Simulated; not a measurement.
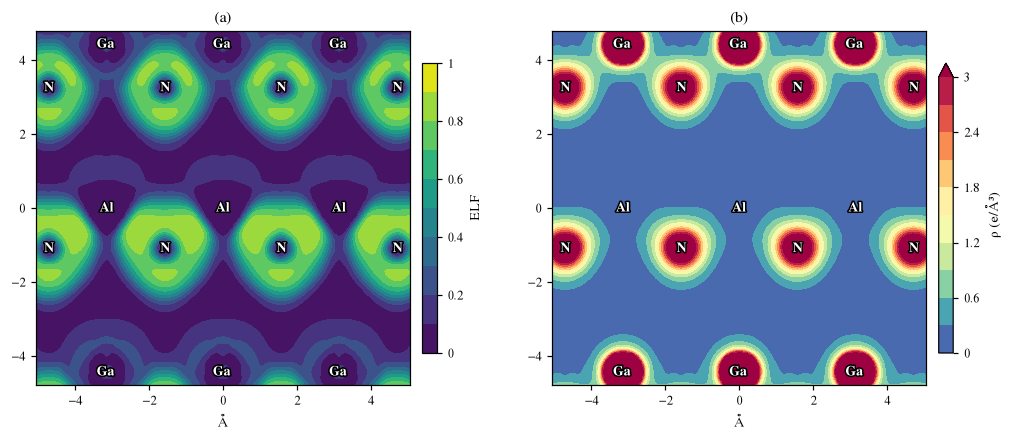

Al₃GaN₄. (a) ELF; (b) valence electron density on the (100) plane of the conventional cell.

Space group P-4m2; a structure generated by program, which may or may not match a known phase.

Level of theory: DFT PBE, scalar-relativistic, plane waves, PAW.

Core electrons are frozen (PAW), and the valence fields are smoothed inside the atomic spheres.

### Read the bonding off the picture.

The plane passes through Al, Ga and N nuclei. Al–N (1.91 Å): ρ at the midpoint is about 0.66 e/Å³; the ELF peaks at about 0.90 in the valence shell of N, 0.8 Å from its nucleus, and is about 0.85 at the midpoint. Ga–N (1.96 Å): ρ is about 0.72 e/Å³ halfway; the ELF peaks at about 0.85 in the valence shell of N, 0.7 Å from its nucleus, and is about 0.45 at the midpoint. Between the atoms the lowest density in this plane is 0.03 e/Å³.

Time and hardware: the PBE cell relaxation behind this (8 atoms in its input) took 62 s (wall time) on one thread of Intel Xeon at 2.5 GHz (Skylake/Cascade Lake), with a peak memory of 0.42 GiB. The host was shared with other jobs. The program was a development build.
